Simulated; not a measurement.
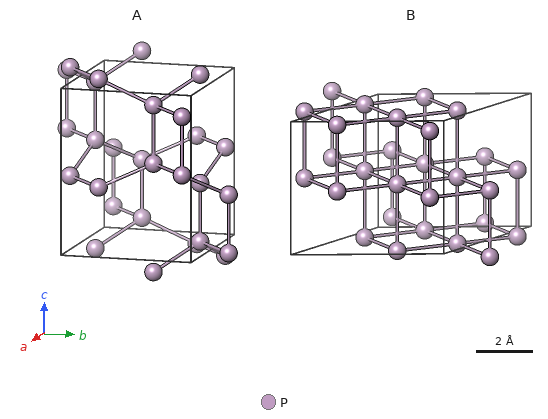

Two geometries of crystalline P (a generated structure, set up in Cmcm) (coarse preliminary run), drawn at one scale. One is the start of a relaxation, the other its converged end. A ball-and-stick model of the cell of the calculation, seen slightly off an axis.

Method: DFT PBE, scalar-relativistic, plane waves, PAW. Set-up: plane-wave cutoff 420 eV; k-point mesh 4 × 4 × 4; occupations gaussian; smearing width 0.1 eV; no spin polarisation; cell and atoms relaxed; force threshold 0.04 eV/Å; at most 70 steps.

Which geometry has the lower energy?

Structure B is the relaxed one. The largest moves relative to the cell, 0.56 Å, are those of P atoms. The volume changes by −16.9 %, with a = b 4.794 → 5.461 Å (+13.9 %), c 6.113 → 4.871 Å (−20.3 %), γ 94.5° → 126.7°. Some distances before and after: P–P 4.367 → 2.452 Å, P–P 3.973 → 2.435 Å, P–P 2.104 → 2.440 Å, P–P 2.143 → 2.446 Å. New bonds form: P–P (3.97 → 2.44 Å). Bond angles that change, for instance: P–P–P 119.4° → 179.9°, P–P–P 120.8° → 90.1°, P–P–P 115.8° → 90.0°. The space group (tolerance 0.01 Å) goes from Cmcm (No. 63) to P4/mmm (No. 123). After 18 accepted moves (21 points after the start) the energy has fallen by 781 meV per atom. Largest force component: 1.1 eV/Å at the start, 0.0022 eV/Å at the end. Pressure: 20.32 GPa at the start and 0.00 GPa at the end. The line search rejected the trial step at point 14 of the run, counted from 0. The SCF was repeated twice at an unchanged geometry on a basis and grid sized afresh for the cell, which shifted the energy by 43.7 meV per atom at most.

Timing: the PBE cell relaxation behind this (8 atoms in its input) took 4.1 min (wall time) on one thread of Arm Neoverse N1, with a peak memory of 0.38 GiB. The command was `dft run input.yaml --threads 1 --pin off --max-ram 2560MiB --backend cpu --events-out ev --progress --plain --runs-dir out`. The host was shared, so the time is rough. The program was a development build.
